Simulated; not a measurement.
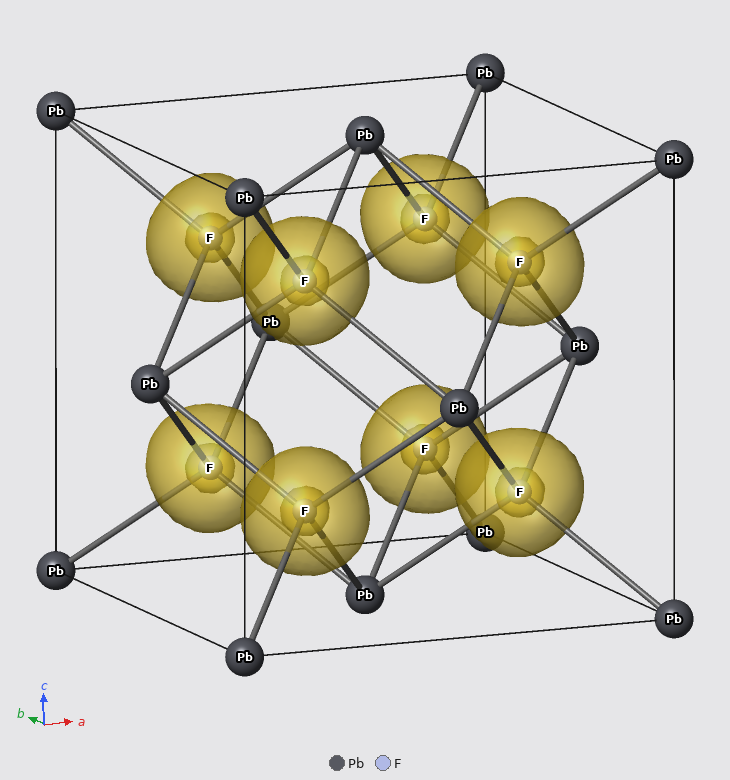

Figure 1: PbF2. Isosurface of the ELF at 0.7 (yellow), seen slightly off an axis. Core shells and regions of very low density are left out. Sticks mark near contacts.

Space group Fm-3m (the run itself found R-3m); a cell that goes back to a database of computed crystals (as listed there, or changed since), not necessarily the ambient phase; started from the PbI2-166 prototype, which need not be the ambient phase.

All numbers below come from an electronic-structure code, DFT, r2SCAN+rVV10, plane waves, PAW.

In a PAW calculation such maps are meaningful between the atoms, not at the nuclei.

Input

```
crystal:
  lattice:
    - [2.0847423722, 1.2036265698, 3.4074281284]
    - [-2.0847423722, 1.2036265698, 3.4074281284]
    - [0.0, -2.4072531396, 3.4074281284]
  atoms:
    - { symbol: Pb, position: [0.0, 0.0, 0.0] }
    - { symbol: F, position: [0.7500566785, 0.7500566785, 0.7500566785] }
    - { symbol: F, position: [0.2499433215, 0.2499433215, 0.2499433215] }
kpoints:
  mp_grid: { grid: [8, 8, 8] }
hamiltonian:
  xc: r2scan
  dispersion: rvv10
scf:
  occupations: { method: fermi_dirac, width: 0.03 }
relax:
  f_tol: 0.01
  cell: {}
  max_steps: 120
output:
  write_density: true
  write_potential: true
  elf: true
  volumetric_format: npy
```

Launched as:

```sh
dft run input.yaml --threads 2 --pin off --max-ram 2211MiB --backend cpu --events-out ev --progress --plain --runs-dir out
```

Below, planes, directions and counts refer to the conventional cell (a = 5.89 Å, b = 5.89 Å, c = 5.89 Å, α = 89.99°, β = 89.99°, γ = 89.99°).

The fields are those of the run's last geometry, not of the input's.

Q: Identify the bonds, lone pairs and shells in this picture.

A: The ELF exceeds this value in eight regions wrapped around F (the valence shell of each), counted in one cell of 12 atoms. Any copies at cell faces, edges or corners count once.

Values along some short contacts:
Pb–F (2.55 Å): the ELF is about 0.10 at the midpoint (no shared electron pair shows on this line).

Timing: the r2SCAN+rVV10 relaxation behind this (3 atoms in its input) took 13 s of wall time on 2 threads of Intel Xeon 6975P-C (Granite Rapids), with a peak memory of 0.68 GiB. The host was shared with other jobs. The program was a development build.
